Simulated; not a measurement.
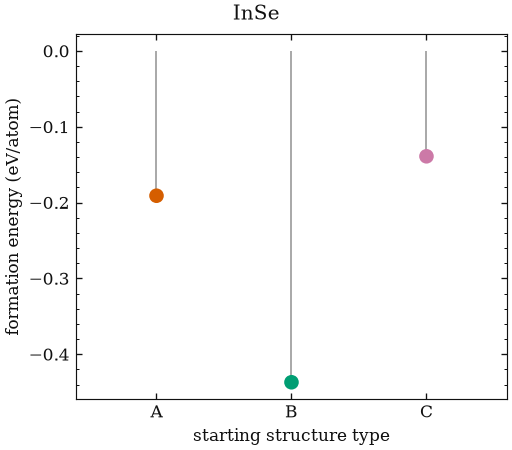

The picture above shows the formation energy of each starting structure type for InSe. The labels are replaced by letters. In alphabetical order the cases are: CoSn type; FeSi (B20); caesium chloride type.

Method: a formula put on the sites of a structure type, uncorrected energy per atom over the elements' standard states (H N O F Cl as gases), plane-wave PAW DFT, cell and atoms relaxed at 0 K and 0 GPa, spin start parallel or as listed, metals to 4 meV/atom. Level: PBE, no spin polarisation.

- wave cutoff: 420 eV

The names give the starting types; a cell can relax into another structure.

> Which letter stands for which starting structure type?

A: caesium chloride type (−0.191 eV/atom); B: FeSi (B20) (−0.437 eV/atom); C: CoSn type (−0.139 eV/atom).

Note: no spin polarisation, a magnetic state may lie lower.

Timing: 3 timed runs behind this (PBE cell relaxation; inputs of 2 to 8 atoms) took 19 s to 2.6 min of wall time each, on one thread of Intel Xeon Platinum 8488C (Sapphire Rapids). The hosts were shared with other jobs. The program was a development build.
